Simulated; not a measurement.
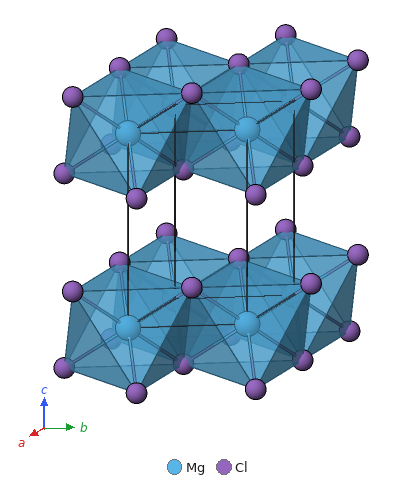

A polyhedral picture of a crystal structure, seen slightly off an axis. The box is the conventional unit cell; atoms on or close to its faces, edges and corners are drawn wherever they repeat. Some neighbours outside the box are added.

MgCl₂, cadmium iodide (CdI₂, 1T) type, space group P-3m1 (No. 164), a = 3.471 Å, b = 3.471 Å, c = 5.829 Å, α = 90.00°, β = 90.00°, γ = 120.00°. Origin of the cell: a structure type filled with these elements by a generator (whether the compound takes this form wasn't checked). The cell was then strained or its atoms displaced on purpose. The program was used for an electronic-structure calculation on it.

This one geometry was computed with an electronic-structure code (DFT, plane waves, PAW) at three levels of theory: HSE06, r2SCAN and PBE.

How does the band gap change with the level of theory?

PBE: a gap of 6.09 eV, direct; r2SCAN: a gap of 6.99 eV, direct; HSE06: a gap of 7.51 eV, direct.

Collect the results in a table.

| level | cutoff (eV) | k-mesh of the run's cell | gap (eV) | pressure (GPa) |
| --- | --- | --- | --- | --- |
| HSE06 | 420 | 6×6×4 | 7.51 | 4.5 |
| r2SCAN | 500 | 12×12×4 | 6.99 | 4.4 |
| PBE | 420 | 12×12×4 | 6.09 | 5.8 |

Gaps are taken on the k-mesh, the band path or extra points of each run.

Wall times with 3 atoms in the input: PBE single point, 0.53 s; r2SCAN single point, 1.2 s; HSE06 single point, 12 s. They ran on 4 threads (processor not recorded). Launch command: `dft run input.yaml --threads 4 --pin off --max-ram 3686MiB --backend cpu --events-out ev --progress --plain --runs-dir out`. This isn't a like-for-like benchmark. The program was a development build.
